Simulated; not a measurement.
Input

```
crystal:
  lattice:
    - [4.2797235321, 0.0, 0.0]
    - [0.8272265826, 4.4734989379, 0.0]
    - [0.3871001293, 1.0330828011, 4.6950131935]
  atoms:
    - { symbol: Ca, position: [0.0, 0.0, 0.5] }
    - { symbol: B, position: [0.6161729158, 0.6057621299, 0.7196265231] }
    - { symbol: B, position: [0.6161306, 0.618341501, 0.3833402409] }
    - { symbol: B, position: [0.3838270842, 0.3942378701, 0.2803734769] }
    - { symbol: B, position: [0.6177243695, 0.6178829799, 0.0499498613] }
    - { symbol: B, position: [0.3822756305, 0.3821170201, 0.9500501387] }
    - { symbol: B, position: [0.3838694, 0.381658499, 0.6166597591] }
basis:
  ecutwfc: 420
kpoints:
  mp_grid: { grid: [10, 8, 8] }
hamiltonian:
  xc: pbe
scf:
  occupations: { method: gaussian, width: 0.1 }
output:
  forces: true
  stress: true
  eigenvalues: true
  write_density: true
  write_potential: true
  elf: true
  volumetric_format: npy
relax:
  adjacent_minimum: "off"
  f_tol: 0.01
  max_steps: 80
  cell: { stress_tol: 0.05 }
```

Run with:

```sh
dft run input.yaml --threads 1 --pin off --max-ram 2560MiB --backend cpu --events-out ev --progress --plain --runs-dir out
```

Below, planes, directions and counts refer to the conventional cell (a = 4.37 Å, b = 4.39 Å, c = 4.83 Å, α = 83.62°, β = 82.19°, γ = 78.71°).

The fields are those of the relaxed geometry.

Space group P-1; started from the random prototype, which need not be the ambient phase.

Level of theory: DFT PBE, scalar-relativistic, plane waves, PAW.

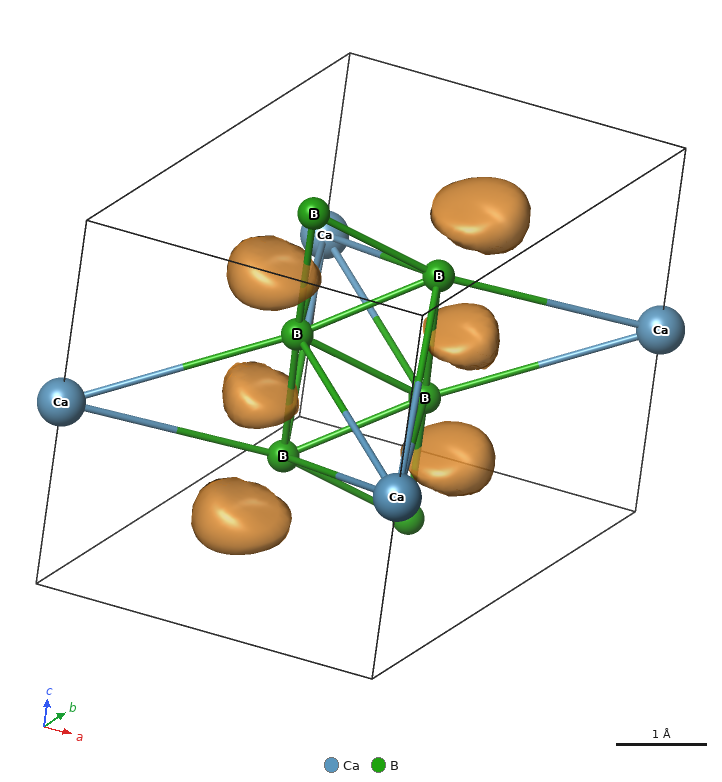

CaB6. Isosurface of the ELF at 0.85 (orange), seen at an oblique angle. Only the valence region is drawn (cores and ρ < 0.01 e/Å³ removed). Sticks mark near contacts.

Core electrons are frozen (PAW), and the valence fields are smoothed inside the atomic spheres.

Where are the electrons localised?

Answer. At this value the surface marks out six regions between bonded B–B atoms, counted in one cell of 7 atoms. Any copies at cell faces, edges or corners count once.

Values along the shortest contacts:
B–B (1.61 Å): the ELF peaks at about 0.90 between the atoms. Ca–B (2.69 Å): the ELF peaks at about 0.75 in the valence shell of B, 0.8 Å from its nucleus, and is about 0.15 at the midpoint.

Metal or insulator at this level of theory?

Answer. It has no gap at the Fermi level in this calculation.

Timing: the PBE cell relaxation behind this (7 atoms in its input) needed 9.5 min on one thread of Arm Neoverse V1, with a peak memory of 0.75 GiB. The host was shared, and the program was a development build.
